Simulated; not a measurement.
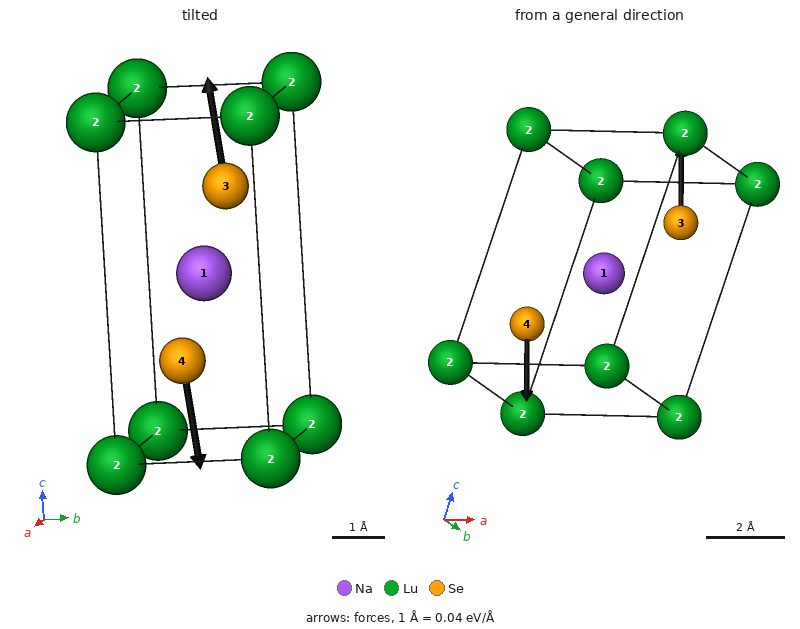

The structure above is drawn in spheres-only style and viewed slightly off an axis and from a general direction. The frame is the cell (the run's own, in a reduced setting); atoms at its boundary are shown with their periodic copies. The arrows are the computed forces on the atoms.

System: NaLuSe₂. Level of theory and settings: DFT r2SCAN, scalar-relativistic, plane waves, PAW, a 500 eV plane-wave basis, k-points about 0.18 Å⁻¹ apart, Gaussian smearing of 0.05 eV, no spin polarisation.

Question: Is the structure at a minimum of the energy?

Answer: No. The atoms still feel forces of up to about 0.07 eV/Å, above a usual threshold of 0.01 to 0.03 eV/Å.

Question: Which atom is furthest from force balance?

Answer: Se3 and Se4, about 0.07 eV/Å.

It goes back to a structure type filled with these elements by a generator (whether the compound takes this form wasn't checked). Earlier steps of the study may have refined or changed the cell and positions. It was run through an electronic-structure code as a DFT input.

The r2SCAN single point behind this (4 atoms in its input) took 54 s on 2 threads of Arm Neoverse V2, with a peak memory of 0.9 GiB. Launch command: `dft run input.yaml --threads 2 --pin off --max-ram 2662MiB --backend cpu --events-out ev --progress --plain --runs-dir out`. The host was shared with other jobs. The program was a development build.
